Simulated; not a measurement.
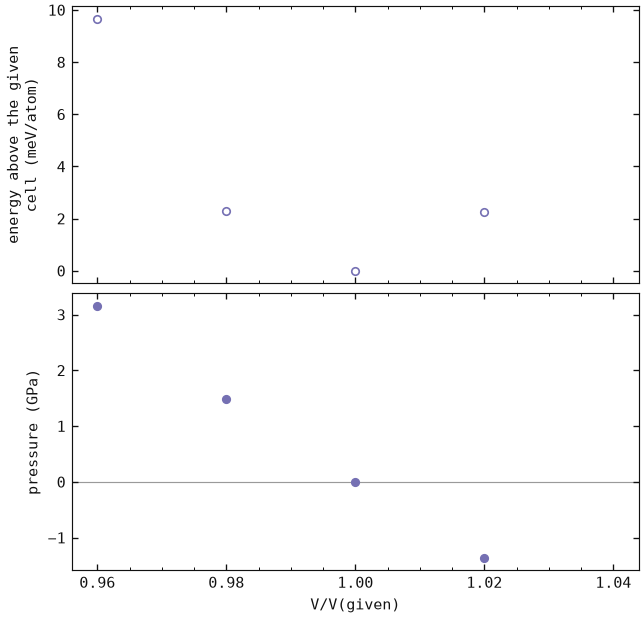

The figure shows the energy above the given cell and pressure against V/V(given) for YTe, space group Pm-3m (No. 221) (cell built by us, not taken from a database).

Cell as given: a = 3.726 Å, b = 3.726 Å, c = 3.726 Å, α = 90.00°, β = 90.00°, γ = 90.00°; 2 atoms.

Method: plane-wave density functional theory, PAW datasets, Gaussian smearing 0.05 eV: equation of state, the given cell scaled in volume with shape and atoms relaxed at each volume (as far as symmetry leaves them free); third-order Birch-Murnaghan fit. Level: PBEsol, no spin polarisation.

- PAW set: soft_2
- wave cutoff: 420 eV
- k mesh: 8×8×8
- symmetry use: detected

V(given) is 25.87 Å³/atom.

The point at V/V(given) 1.04 is left out of the plot. What does the calculation give there?

```csv
V/V(given),energy above the given cell (meV/atom),pressure (GPa)
1.04,8.64,-2.587
```

Run times: 5 of the runs behind this (PBEsol single point; inputs of 2 atoms) needed 1.1 to 4.1 s of wall time each (median 1.1 s), on 4 threads (processor not recorded). The program was a development build.
